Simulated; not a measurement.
Geometry relaxation, with input and output: As

The run: geometry relaxation of As (P6₃/mmc, 2 atoms in the cell). Method and program: DFT, PBE, PAW with the program's default frozen-core files, scalar-relativistic, no spin polarisation.

Its volume is 0.88 times that of the source entry. It belongs to a series of runs on one base structure; here: shape and atoms relaxed at 0.88 of the volume. Figures and captions count atoms from 1; the log counts them from 0 in places.

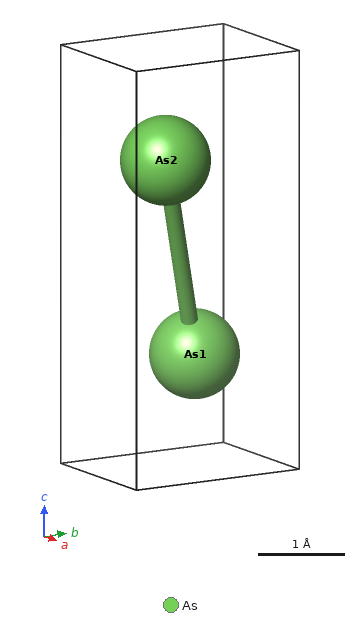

Figure 1. The starting structure (ball-and-stick view of the cell of the calculation, seen slightly off an axis; atoms are numbered from 1 in the order of the input). Near neighbours in the crystal (not all of them lie inside the picture): As has 12 As at 2.83 to 2.95 Å.

### Input file
```yaml
crystal:
  lattice:
    - [2.8348514146, 0.0, 0.0]
    - [-1.4174257073, 2.455053341, 0.0]
    - [0.0, 0.0, 4.9053381444]
  atoms:
    - { symbol: As, position: [0.3333333333, 0.6666666667, 0.25] }
    - { symbol: As, position: [0.6666666667, 0.3333333333, 0.75] }
kpoints:
  mp_grid: { grid: [16, 16, 9] }
scf:
  occupations: { method: fermi_dirac, width: 0.1 }
hamiltonian:
  xc: pbe
  pseudopotentials: { kind: paw }
output:
  forces: true
  stress: true
relax:
  f_tol: 0.005
  max_steps: 30
  cell: { stress_tol: 0.06, fix: [volume] }
```

Command:
```bash
dft run input.yaml --threads 1 --pin off --max-ram 2048MiB --backend cpu --events-out ev --progress --plain --runs-dir out
```

### Log
```
Engine: dft, x86_64-unknown-linux-gnu
Pseudopotentials: kind: paw
Pseudopotential: As, paw, valence charge 15, recommended cutoff 420 eV (normal), As.paw
Functional definition: PBE
  parameter kappa = 0.804
  parameter beta = 0.06672455060314922
  exchange = pbe_x(kappa = kappa, mu = beta*pi^2/3)
  correlation = pbe_c(beta = beta)
Crystal: 2 atoms, lattice volume = 34.140 Å³
Basis set: ecut = 420 eV, 665 PW (Γ), exchange–correlation on 40×40×72 points (8 copies of the dense FFT grid, shifted against one another)
Bands: 19, of which v1, the nominal top of the filled ones, is band 15 counted from 1 (14 counted from 0)
Symmetry: 24 space group operations
Space group: P63/mmc (ITA 194), of the structure as read, at distance tolerance 3.2e-5 Å
k-points: 150 of 2304
Non-local potential: As, projectors of the file, l = 0: 2, l = 1: 2, l = 2: 3, l = 3: 1
PAW form: soft (Blöchl's): semilocal exchange-correlation on the pseudo side does not see the compensation charge
PAW one-centre angular grid: As, 590 points (default); XC on 64 Gauss nodes
Initial density: superposition of atomic densities (neutral atoms: chi_scale 0, normalization atom), corrected by the library's trained network
Initial wavefunctions: pseudopotential atomic-orbital guess
Functional: x = pbe(κ = 0.804, μ = 0.2195149727645171), c = pbe(β = 0.06672455060314922)
SCF iter   1: F=—  HF=-9711.113442 eV  |F-HF|=—  |Δ(HF+E_count)|=         —  Δρ=2.22e-3  dr2=6.81e-4  ethr=1.77e-3  ⟨swp⟩=5.1  Hψ=12481  notcnv=0
preconditioner: auto → Kerker (q_TF=auto, 2.670 Å⁻¹)  [metal: Δε(μ)=0.025 eV  Ē_g=10.670 eV  σ=0.100 eV  W_gap=0.06  n_scr=10 (ndim 8)  ℏωp=20.1 eV  f_vac=0.000  D(μ)=0.89/eV (n_scr^D=2)]
SCF iter   2: F=—  HF=-9711.113786 eV  |F-HF|=—  |Δ(HF+E_count)|=   3.44e-4  Δρ=1.35e-3  dr2=2.46e-4  ethr=2.27e-6  ⟨swp⟩=2.0  Hψ=5909  notcnv=0
SCF iter   3: F=—  HF=-9711.114090 eV  |F-HF|=—  |Δ(HF+E_count)|=   3.03e-4  Δρ=5.09e-4  dr2=4.91e-5  ethr=8.22e-7  ⟨swp⟩=2.0  Hψ=5060  notcnv=0
SCF iter   4: F=—  HF=-9711.114110 eV  |F-HF|=—  |Δ(HF+E_count)|=   2.05e-5  Δρ=1.16e-4  dr2=2.37e-6  ethr=1.64e-7  ⟨swp⟩=2.8  Hψ=5145  notcnv=0
SCF iter   5: F=—  HF=-9711.114110 eV  |F-HF|=—  |Δ(HF+E_count)|=   1.40e-7  Δρ=2.32e-5  dr2=1.04e-7  ethr=7.91e-9  ⟨swp⟩=2.0  Hψ=5073  notcnv=0
SCF iter   6: F=—  HF=-9711.114109 eV  |F-HF|=—  |Δ(HF+E_count)|=   4.94e-7  Δρ=9.19e-6  dr2=1.58e-8  ethr=3.33e-10  ⟨swp⟩=4.0  Hψ=10196  notcnv=0
SCF iter   7: F=-9711.114109 eV  HF=-9711.114109 eV  |F-HF|=6.47e-9  |Δ(HF+E_count)|=   4.08e-8  Δρ=2.55e-6  dr2=1.19e-9  ethr=5.25e-11  ⟨swp⟩=3.9  Hψ=9169  notcnv=0
SCF 1 converged in 7 iterations: F = -9711.114109 eV  dr2 = 1.19e-9
  greatest PAW one-centre occupation: 0.999 electrons in one spin orbital (limit 2), on the As atom at site 1 (counted from 0), in its partial waves of l = 2
relax step   1: F+E_penalty+E_count = -9711.11410942 eV  Δ(F+E_penalty+E_count) = +0.000e0 eV  max|allowed force component| = 1.388e-17 eV/Å  Δτ_max = 0.0000 Å  P = +13.384 GPa  Ω = 34.140 Å³  fix = [volume]  reactions: volume +13.384 GPa  (7 SCF iters, dr2 threshold 1.00e-7 eV, accepted)
Initial density: handed on by an earlier stage of this run
Initial wavefunctions: those handed on with the density
iter 1 solved again at ethr=6.80e-8 eV; its pass at ethr=3.10e-3 eV (dr2=2.04e-5 eV) is discarded
SCF iter   1: F=—  HF=-9711.115395 eV  |F-HF|=—  |Δ(HF+E_count)|=         —  Δρ=2.97e-4  dr2=3.19e-5  ethr=6.80e-8  ⟨swp⟩=3.2  Hψ=17740  notcnv=0
preconditioner: auto → Kerker (q_TF=auto, 2.670 Å⁻¹)  [metal: Δε(μ)=0.025 eV  Ē_g=10.663 eV  σ=0.100 eV  W_gap=0.06  n_scr=10 (ndim 8)  ℏωp=20.1 eV  f_vac=0.000  D(μ)=0.91/eV (n_scr^D=2)]
SCF iter   2: F=—  HF=-9711.115392 eV  |F-HF|=—  |Δ(HF+E_count)|=   2.51e-6  Δρ=2.00e-4  dr2=1.49e-5  ethr=6.80e-8  ⟨swp⟩=1.0  Hψ=2850  notcnv=0
SCF iter   3: F=-9711.115389 eV  HF=-9711.115389 eV  |F-HF|=2.48e-8  |Δ(HF+E_count)|=   2.83e-6  Δρ=2.10e-5  dr2=9.36e-8  ethr=6.67e-10  ⟨swp⟩=3.0  Hψ=11412  notcnv=0
SCF 2 converged in 3 iterations: F = -9711.115389 eV  dr2 = 9.36e-8
relax step   2: F+E_penalty+E_count = -9711.11538937 eV  Δ(F+E_penalty+E_count) = -1.280e-3 eV  max|allowed force component| = 7.517e-18 eV/Å  Δτ_max = 0.0000 Å  P = +13.292 GPa  Ω = 34.140 Å³  energy of the carried Pulay correction = +2.744e-7 eV  fix = [volume]  reactions: volume +13.292 GPa  (3 SCF iters, dr2 threshold 2.00e-7 eV, accepted)
iter 1 solved again at ethr=1.01e-9 eV; its pass at ethr=3.10e-3 eV (dr2=3.02e-7 eV) is discarded
SCF iter   1: F=—  HF=-9711.115398 eV  |F-HF|=—  |Δ(HF+E_count)|=         —  Δρ=3.37e-5  dr2=3.93e-7  ethr=1.01e-9  ⟨swp⟩=3.1  Hψ=16377  notcnv=0
preconditioner: auto → Kerker (q_TF=auto, 2.670 Å⁻¹)  [metal: Δε(μ)=0.029 eV  Ē_g=10.662 eV  σ=0.100 eV  W_gap=0.07  n_scr=10 (ndim 8)  ℏωp=20.1 eV  f_vac=0.000  D(μ)=0.91/eV (n_scr^D=2)]
SCF iter   2: F=—  HF=-9711.115398 eV  |F-HF|=—  |Δ(HF+E_count)|=   1.10e-7  Δρ=2.32e-5  dr2=1.85e-7  ethr=1.01e-9  ⟨swp⟩=2.0  Hψ=4330  notcnv=0
SCF iter   3: F=—  HF=-9711.115398 eV  |F-HF|=—  |Δ(HF+E_count)|=   4.74e-9  Δρ=9.82e-6  dr2=3.41e-8  ethr=6.18e-10  ⟨swp⟩=1.0  Hψ=2850  notcnv=0
SCF iter   4: F=-9711.115398 eV  HF=-9711.115398 eV  |F-HF|=9.46e-11  |Δ(HF+E_count)|=   1.40e-9  Δρ=8.22e-7  dr2=1.90e-10  ethr=4.07e-11  ⟨swp⟩=4.0  Hψ=10067  notcnv=0
SCF 3 converged in 4 iterations: F = -9711.115398 eV  dr2 = 1.90e-10
relax step   3: F+E_penalty+E_count = -9711.11539779 eV  Δ(F+E_penalty+E_count) = -8.415e-6 eV  max|allowed force component| = 2.313e-17 eV/Å  Δτ_max = 0.0000 Å  P = +13.284 GPa  Ω = 34.140 Å³  energy of the carried Pulay correction = +2.961e-7 eV  fix = [volume]  reactions: volume +13.284 GPa  (4 SCF iters, dr2 threshold 1.22e-8 eV, accepted)
Initial wavefunctions: pseudopotential atomic-orbital guess (no wavefunctions were taken with the density)
iter 1 solved again at ethr=1.38e-8 eV; its pass at ethr=3.10e-3 eV (dr2=4.15e-6 eV) is discarded
SCF iter   1: F=—  HF=-9711.115398 eV  |F-HF|=—  |Δ(HF+E_count)|=         —  Δρ=4.46e-6  dr2=1.11e-9  ethr=1.38e-8  ⟨swp⟩=2.9  Hψ=19496  notcnv=0
preconditioner: auto → Kerker (q_TF=auto, 2.670 Å⁻¹)  [metal: Δε(μ)=0.028 eV  Ē_g=10.662 eV  σ=0.100 eV  W_gap=0.07  n_scr=10 (ndim 8)  ℏωp=20.1 eV  f_vac=0.000  D(μ)=0.91/eV (n_scr^D=2)]
SCF iter   2: F=—  HF=-9711.115398 eV  |F-HF|=—  |Δ(HF+E_count)|=   1.38e-7  Δρ=2.29e-6  dr2=3.12e-10  ethr=3.70e-12  ⟨swp⟩=2.1  Hψ=5125  notcnv=0
SCF iter   3: F=—  HF=-9711.115398 eV  |F-HF|=—  |Δ(HF+E_count)|=   1.31e-9  Δρ=3.43e-7  dr2=1.83e-11  ethr=1.00e-12  ⟨swp⟩=3.2  Hψ=13161  notcnv=0
SCF iter   4: F=-9711.115398 eV  HF=-9711.115398 eV  |F-HF|=3.64e-12  |Δ(HF+E_count)|=  7.28e-12  Δρ=1.67e-7  dr2=8.33e-12  ethr=1.00e-12  ⟨swp⟩=5.0  Hψ=11895  notcnv=0
SCF 4 converged in 4 iterations: F = -9711.115398 eV  dr2 = 8.33e-12
relax step   4: F+E_penalty+E_count = -9711.11539806 eV  Δ(F+E_penalty+E_count) = -2.724e-7 eV  max|allowed force component| = 2.313e-17 eV/Å  Δτ_max = 0.0000 Å  P = +13.284 GPa  Ω = 34.140 Å³  fix = [volume]  reactions: volume +13.284 GPa  stress off target by 1.25e-2 GPa on what of the cell is left free  SCF on the basis re-selected at this cell (its energy is not comparable with the rows above)  (4 SCF iters)
```

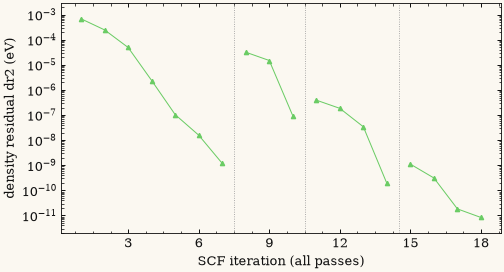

Figure 2. Convergence of the self-consistent field: density residual dr2 against the SCF iteration. The dotted lines part the SCF passes of the relaxation: geometry steps, rejected trials and re-solves on a re-selected basis. The passes take 7, 3, 4 and 4 iterations.

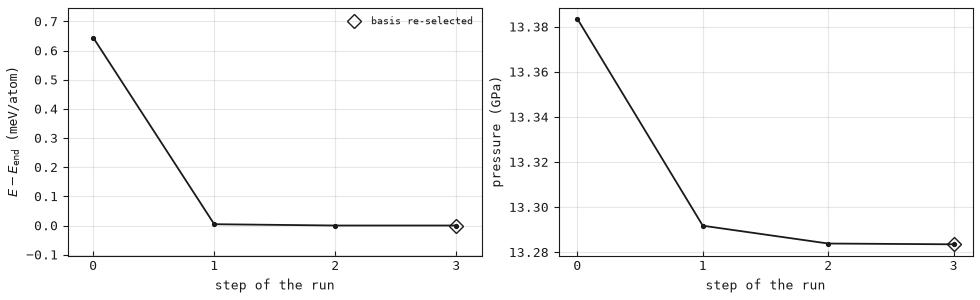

Figure 3. Progress of the relaxation, step by step (the first geometry is step 0 here and step 1 in the log).

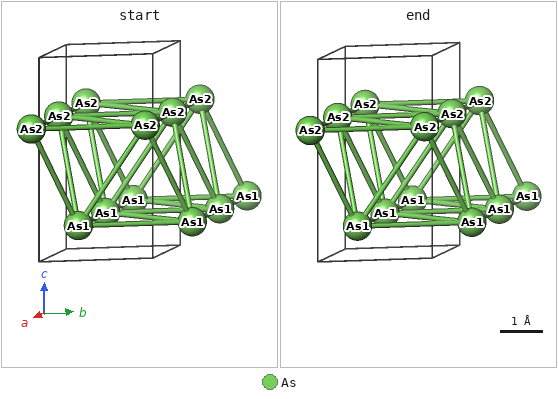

Figure 4. Before (left) and after (right) the relaxation, at one scale (ball-and-stick view of the cell of the calculation, repeated 3 × 2 × 1, seen slightly off an axis). After 2 geometry steps the energy has fallen by 0.6 meV per atom. All forces vanish by symmetry, so only the cell relaxes. Pressure: 13.38 GPa at the start and 13.28 GPa at the end. No atom moves by more than 0.005 Å relative to the cell. The drawn cell changes at constant volume: a = b 2.835 → 2.847 Å (+0.4 %), c 4.905 → 4.862 Å (−0.9 %). Distances before and after: As1–As2 2.949 → 2.935 Å, As1–As1 2.835 → 2.847 Å. The space group stays P6_3/mmc (No. 194). A last SCF at the same geometry on a re-selected plane-wave basis shifts the energy by next to nothing (0.0 meV per atom). (Atoms are counted from 1 in the order of the input.)

```
basis re-selected at this cell: Δ(F+E_penalty+E_count) = -2.724e-7 eV, ΔP = -0.000 GPa vs the last step (what re-selecting the basis moved, of the pressure what is left beyond the Pulay correction that the steps carried, after the strain that the cell walked since its last selection, with what the two solves' SCF thresholds leave and, on support functions, any second-order correction that the steps lacked; it is no measure of the basis error at this ecutwfc). This SCF's stress stands 1.25e-2 GPa from its target on what of the cell is left free (relax.cell.stress_tol is 6.00e-2 GPa) and its largest allowed force component is 2.31e-17 eV/Å (relax.f_tol is 5.00e-3 eV/Å): within both
SCF converged after 4 iterations
Free energy (F): -9711.115398 eV
Harris-Foulkes:  -9711.115398 eV  (|F-HF|=3.64e-12)
Internal energy: -9711.083725 eV  (E = F + TS)
E sigma→0 (E₀):  -9711.099561 eV
Entropy (-TS):   -0.031673 eV (-15.837 meV/atom)
Fermi energy:    14.542515 eV
--- Per-component energies (eV) ---
  E_band       = -355.712611
  E_kinetic    = 207.995938
  E_local      = -2702.169121  (includes V_loc(G=0)·N_el)
  E_nonlocal   = -1341.974660
  E_hartree    = 1586.827104
  E_xc         = -160.576063
  E_vxc        = -161.232714  (∫ρ·V_xc dr)
  E_paw        = -3667.951051  (= ΣΔE_a)
  E_vpaw       = 468.013675  (= ΣTr[D̂ρ^β])
  E_aug_tail   = 0.000018  (compensation charges beyond the density's cutoff)
  E_ewald      = -3633.235890
  E_smearing   = -0.031673  (= −TS)
  E_closure    = -0.000000  (closes the sum)
  Σ components = -9711.115398   (vs F -9711.115398, Δ=0.00e0)
--- Forces (eV/Å), atoms counted from 1 ---
  atom   1  As     0.00000000    -0.00000000    -0.00000000
  atom   2  As    -0.00000000     0.00000000     0.00000000
  max |Σ_I F_I| component: 1.16e-18 eV/Å
--- Stress (GPa, compression-positive) ---
       13.289735       0.000000      -0.000000
        0.000000      13.289735      -0.000000
       -0.000000      -0.000000      13.271058
  P = ⅓ Tr σ = 13.2835 GPa (132.835 kbar)
--- Relaxed structure (3 steps of the walk, 3 accepted, 1 SCFs on fresh bases) ---
  F+E_penalty+E_count = -9711.11539806 eV   max|allowed force component| = 2.313e-17 eV/Å   (the final SCF, on the basis selected at the relaxed cell)
  cell:  # Å, volume = 34.1397 Å³
    - [2.847325213582478, -1.4361598100558688e-32, 0.0]
    - [-1.423662606791239, 2.4658559677983787, 6.6074265468264e-33]
    - [0.0, 1.320201925359425e-32, 4.862452862117316]
  atoms:
    - { symbol: As, position: [0.33333333333333337, 0.6666666666666667, 0.25] }
    - { symbol: As, position: [0.6666666666666667, 0.33333333333333337, 0.7499999999999999] }
```

### Trajectory as extended XYZ (Å, eV, eV/Å), 4 frames, from step=1 to step=4
```
2
Lattice="2.8349 0.0000 0.0000 -1.4174 2.4551 0.0000 0.0000 0.0000 4.9053" Properties=species:S:1:pos:R:3:forces:R:3 step=1 energy=-9711.11411 pressure_GPa=13.38
As    0.0000    1.6367    1.2263    0.0000   0.0000   0.0000
As    1.4174    0.8184    3.6790    0.0000   0.0000   0.0000
2
Lattice="2.8464 0.0000 0.0000 -1.4232 2.4651 0.0000 0.0000 0.0000 4.8656" Properties=species:S:1:pos:R:3:forces:R:3 step=2 energy=-9711.11539 pressure_GPa=13.29
As    0.0000    1.6434    1.2164    0.0000   0.0000   0.0000
As    1.4232    0.8217    3.6492    0.0000   0.0000   0.0000
2
Lattice="2.8473 0.0000 0.0000 -1.4237 2.4659 0.0000 0.0000 0.0000 4.8625" Properties=species:S:1:pos:R:3:forces:R:3 step=3 energy=-9711.11540 pressure_GPa=13.28
As    0.0000    1.6439    1.2156    0.0000   0.0000   0.0000
As    1.4237    0.8220    3.6468    0.0000   0.0000   0.0000
2
Lattice="2.8473 0.0000 0.0000 -1.4237 2.4659 0.0000 0.0000 0.0000 4.8625" Properties=species:S:1:pos:R:3:forces:R:3 step=4 energy=-9711.11540 pressure_GPa=13.28
As    0.0000    1.6439    1.2156    0.0000   0.0000   0.0000
As    1.4237    0.8220    3.6468    0.0000   0.0000   0.0000
```

### Key numbers

| quantity | value |
| --- | --- |
| outcome | converged |
| space group (tolerance 0.01 Å) | P6₃/mmc (194) |
| electrons treated | 30 |
| free energy | −9711.1154 eV |
| Fermi energy | 14.543 eV |
| pressure | 13.28 GPa |
| final volume | 34.14 Å³ |
| largest force (length of the vector) at the end | under 0.001 eV/Å |
| final cell | a = 2.847 Å, b = 2.847 Å, c = 4.862 Å, α = 90.00°, β = 90.00°, γ = 120.00° |
| hardware | 1 thread of Intel Xeon @ 2.50GHz (Skylake/Cascade Lake), 64 GiB of memory available, shared host |
| wall time | 17 s |
| peak memory | 0.43 GiB |

The cell is under a pressure of 13.3 GPa at this level, so it is not at its volume of zero pressure.
